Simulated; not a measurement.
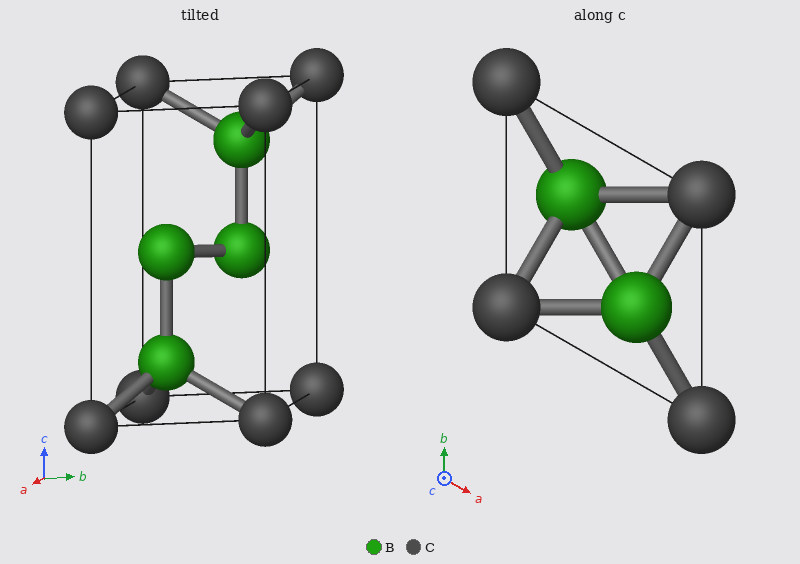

A ball-and-stick rendering, viewed slightly off an axis and along the c axis. The lines enclose the conventional unit cell; boundary atoms appear with their images. Cell: a = 2.77 Å, b = 2.77 Å, c = 4.94 Å, α = 90.00°, β = 90.00°, γ = 120.00°.

Provenance: a structure type filled with these elements by a generator (whether the compound takes this form wasn't checked). Earlier steps of the study may have refined or changed the cell and positions. It was run through an electronic-structure code as a DFT input.

**Give a description of the structure.**

It has the composition B₄C. Its lattice is primitive hexagonal, its space group P-3m1 (No. 164). The cell comprises 1 formula unit: 4 B, 1 C. Counting contacts within bonding distance, the coordination numbers are B 4 and C 6.

Electronic-structure method: DFT PBE, scalar-relativistic, plane waves, PAW. Parameters: plane waves up to 420 eV, the zone sampled with 18×18×8 points, Gaussian smearing of 0.1 eV, no spin polarisation.

**Does it come out as a metal, or with a gap?**

A metal: bands cross the Fermi level.

**How are the electrons shared out in a Bader analysis?**

B -0.18 to +1.14 e; C -1.91 e.

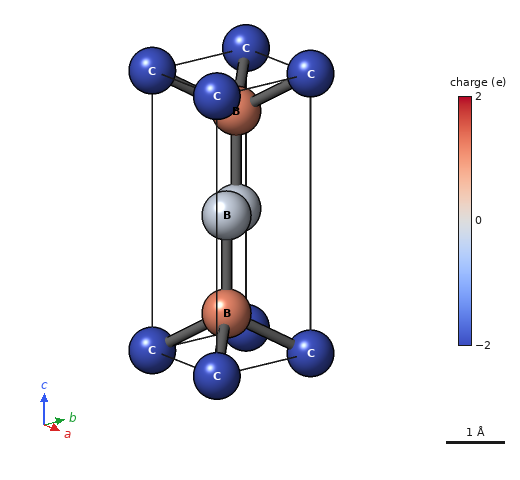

The atoms coloured by those charges. The run's cell of 5 atoms is drawn.

**Do the forces and the stress vanish for this geometry?**

Yes. All forces vanish to within 0.01 eV/Å. The pressure is 0.0 GPa, close to zero.

Time and hardware: the PBE single point behind this (5 atoms in its input) took 54 s (wall time) on one thread of AMD EPYC 9R45 (Zen 5), with a peak memory of 0.47 GiB. The command was `dft run input.yaml --threads 1 --pin off --max-ram 2560MiB --backend cpu --events-out ev --progress --plain --runs-dir out`. The host was shared, and the program was a development build.
